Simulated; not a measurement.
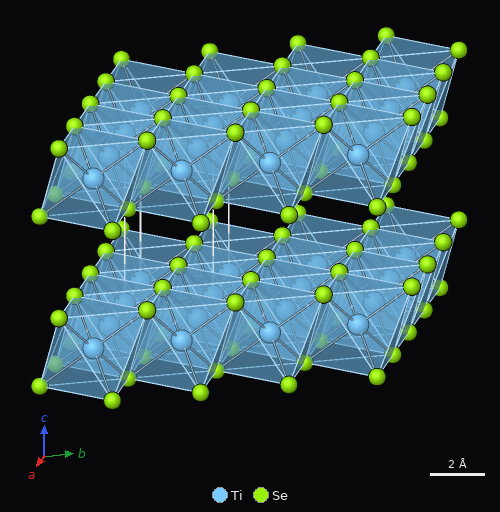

Starting structure of crystalline TiSe2 (built on the CdI2 type). A polyhedral model of the cell of the calculation, repeated 3 × 3 × 1 with one cell outlined, seen from a free direction.

Case: volume × 0.960.

Computed with DFT PBE, spin-orbit coupling, plane waves, PAW.

The input:
```yaml
crystal:
  lattice:
    - [3.5114855544, 0.0, 0.0]
    - [-1.7557427772, 3.0410356951, 0.0]
    - [0.0, 0.0, 6.5193561908]
  atoms:
    - { symbol: Ti, position: [0.0, 0.0, 0.0] }
    - { symbol: Se, position: [0.3333333333, 0.6666666667, 0.2361537632] }
    - { symbol: Se, position: [0.6666666667, 0.3333333333, 0.7638462368] }
basis:
  ecutwfc: 420
  ecutrho_ratio: 4
kpoints:
  mp_grid: { grid: [12, 12, 6] }
hamiltonian:
  xc: pbe
scf:
  occupations: { method: gaussian, width: 0.05 }
output:
  forces: true
  stress: true
  eigenvalues: true
  populations: true
magnetization:
  noncollinear: true
  spin_orbit: true
relax:
  f_tol: 0.01
  max_steps: 40
  cell: { stress_tol: 0.1, fix: [volume] }
```

Command:
```bash
dft run input.yaml --threads 4 --pin off --max-ram 7168MiB --backend cpu --events-out ev --progress --plain --runs-dir out
```

Where does the relaxation end?

Answer. The energy falls by 2.2 meV per atom in 2 accepted moves (3 points after the start). Largest force component: 0.21 eV/Å at the start, 0.0085 eV/Å at the end. The pressure goes from 1.77 to 0.34 GPa. The SCF was repeated once at an unchanged geometry on a basis and grid sized afresh for the cell, which shifted the energy by less than 0.05 meV per atom at most. The largest moves relative to the cell, 0.029 Å, are those of Se2 and Se3. Se2 goes along +c. Ti stays in place. The drawn cell changes at constant volume: a = b 3.511 → 3.533 Å (+0.6 %), c 6.519 → 6.442 Å (−1.2 %). Among the contacts that change: Ti1–Se2 2.546 → 2.562 Å. The space group stays P-3m1 (No. 164). The run took 77 s on 4 threads of AMD EPYC 7R43 64-Core Processor (Zen 3), on a shared host, peak memory 1 GiB.

The structure at the end:

```
Ti Se
1.0
     3.53252    0.00000    0.00000
    -1.76626    3.05925    0.00000
     0.00000    0.00000    6.44193
Ti Se
1 2
Direct
  0.00000 0.00000 0.00000
  0.33333 0.66667 0.24071
  0.66667 0.33333 0.75929
```

The end point in the same view:

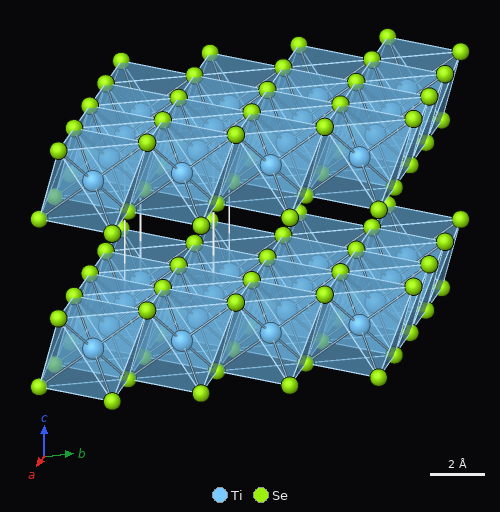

Limits of the set-up: layers or molecules are held without a dispersion correction, so their spacing is unreliable.
